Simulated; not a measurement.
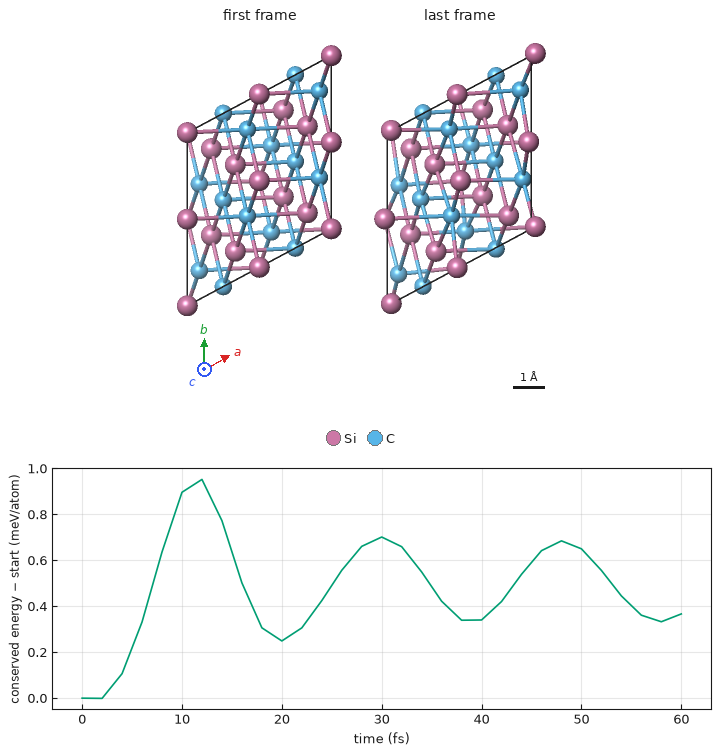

Molecular dynamics of a 24-atom cell of SiC (built on the rocksalt type), 60 fs long. The picture is a ball-and-stick view of the reduced simulation cell, seen along the c axis. Bonds to atoms that aren't drawn are left out. Lengths and directions refer to the drawn axes.

Method: DFT, PBE, plane waves, PAW. Run with plane-wave cutoff 420 eV; k-point mesh 4 × 4 × 2; Fermi-Dirac smearing 0.086 eV; Nosé-Hoover thermostat (NVT); set temperature 1000 K; time step 2 fs.

The input:
```yaml
crystal:
  lattice:
    - [0.0, 4.0277375898, 4.0277375898]
    - [4.0277375898, 0.0, 4.0277375898]
    - [6.0416063847, 6.0416063847, 0.0]
  atoms:
    - { symbol: Si, position: [0.0, 0.0, 0.0] }
    - { symbol: C, position: [0.25, 0.25, 0.1666666667] }
    - { symbol: Si, position: [0.0, 0.0, 0.3333333333] }
    - { symbol: C, position: [0.25, 0.25, 0.5] }
    - { symbol: Si, position: [0.0, 0.0, 0.6666666667] }
    - { symbol: C, position: [0.25, 0.25, 0.8333333333] }
    - { symbol: Si, position: [0.0, 0.5, 0.0] }
    - { symbol: C, position: [0.25, 0.75, 0.1666666667] }
    - { symbol: Si, position: [0.0, 0.5, 0.3333333333] }
    - { symbol: C, position: [0.25, 0.75, 0.5] }
    - { symbol: Si, position: [0.0, 0.5, 0.6666666667] }
    - { symbol: C, position: [0.25, 0.75, 0.8333333333] }
    - { symbol: Si, position: [0.5, 0.0, 0.0] }
    - { symbol: C, position: [0.75, 0.25, 0.1666666667] }
    - { symbol: Si, position: [0.5, 0.0, 0.3333333333] }
    - { symbol: C, position: [0.75, 0.25, 0.5] }
    - { symbol: Si, position: [0.5, 0.0, 0.6666666667] }
    - { symbol: C, position: [0.75, 0.25, 0.8333333333] }
    - { symbol: Si, position: [0.5, 0.5, 0.0] }
    - { symbol: C, position: [0.75, 0.75, 0.1666666667] }
    - { symbol: Si, position: [0.5, 0.5, 0.3333333333] }
    - { symbol: C, position: [0.75, 0.75, 0.5] }
    - { symbol: Si, position: [0.5, 0.5, 0.6666666667] }
    - { symbol: C, position: [0.75, 0.75, 0.8333333333] }
kpoints:
  mp_grid: { grid: [4, 4, 2] }
hamiltonian:
  xc: pbe
scf:
  occupations: { method: fermi_dirac, width: 0.086 }
md:
  ensemble: nvt_nose_hoover
  temperature: 1000
  timestep: 2.0
  n_steps: 30
  initial_velocities: maxwell_boltzmann
  seed: 5153
```

Command:
```bash
dft run input.yaml --threads 4 --pin off --max-ram 3686MiB --backend cpu --events-out ev --progress --plain --runs-dir out
```

### How well is the energy conserved, and can the run be trusted?

The conserved quantity stays between −0.00096 and 0.95 meV per atom of its start. A straight-line fit has a slope that amounts to +0.12 meV per atom over 60 fs (0.2 % of the mean kinetic energy), its mean offset in the second half is 0.8 %, and the ripple about the line is 1.0 % of the kinetic energy's fluctuation. With a drift under 2 % and a ripple under 7 %, the integration is accurate. The mean temperature in the second half is 536 K (standard deviation 113 K). That is still far from the set 1000 K: the thermostat hasn't settled it within this run. The potential energy still changes at the end, so equilibrium isn't shown. The potential energy in the second half lies on average 63.5 meV per atom above the first frame.

Time and hardware: the PBE dynamics run behind this (24 atoms in its input) took 3.7 min (wall time) on 4 threads of Arm Neoverse N1, with a peak memory of 0.8 GiB. The host was shared, so the time is rough. The program was a development build.
